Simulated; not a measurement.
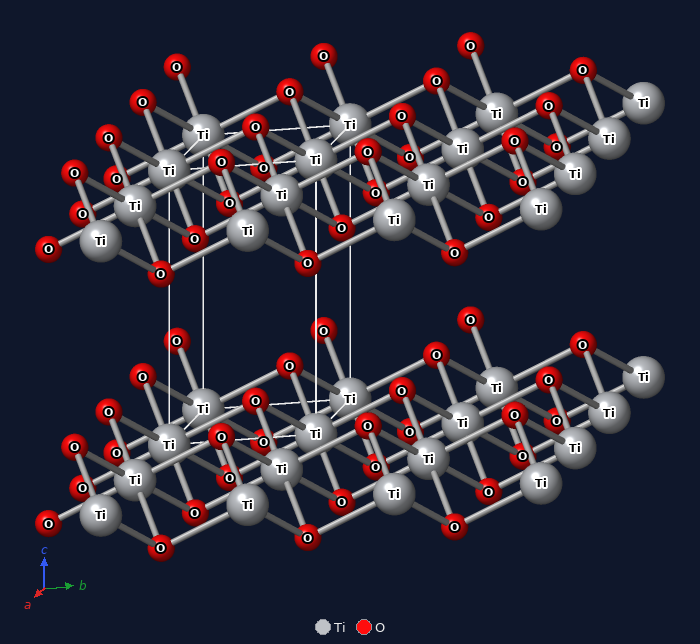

TiO₂ (space group P-3m1, No. 164): the end point of a relaxation with DFT, PBE, PAW with the program's default frozen-core files, scalar-relativistic; the starting structure was generated, so it need not be a known form of this composition.

Bonds are taken as O–Ti below 2.2 Å; no other contact counts. Simplification: prune 0- and 1-connected atoms, fold 2-connected ones into links.

What kind of net remains, and which atoms are its nodes?

A binodal (3,6)-connected, two-periodic (layers) net: O is a 3-connected node; Ti is a 6-connected node, in the ratio 2:1.

Which named net is it?

It is the kgd net, known from the layers of CdI2 (1T type).

How do the layers lie?

The layers lie parallel to (001).

How many nodes does the smallest cycle have?

Four.

Give the first four terms of the coordination sequence (nodes one, two, three … edges away).

O: 3, 12, 9, 24; Ti: 6, 6, 18, 12.

The simplified net, drawn on the atoms' positions. Nodes are coloured by element. One layer is drawn. Edges to nodes outside the piece are drawn as stubs.

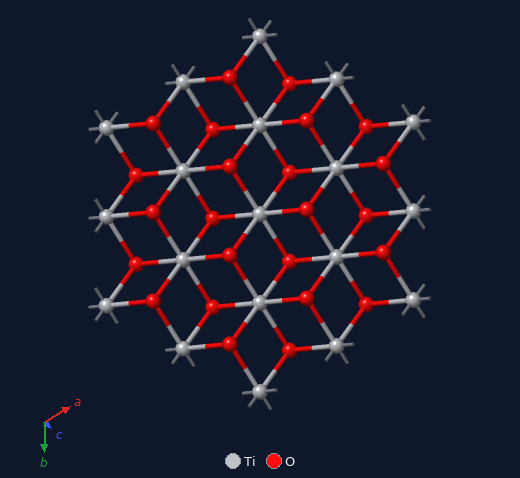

Timing: the run behind this (3 atoms in its input) needed 2.6 min of wall time on one thread of Intel Xeon Platinum 8259CL (Skylake/Cascade Lake), with a peak memory of 0.45 GiB. Command: `dft run input.yaml --threads 1 --pin off --max-ram 3072MiB --backend cpu --events-out ev --progress --plain --runs-dir out`. The host was shared, so the time is rough. The program was a development build.
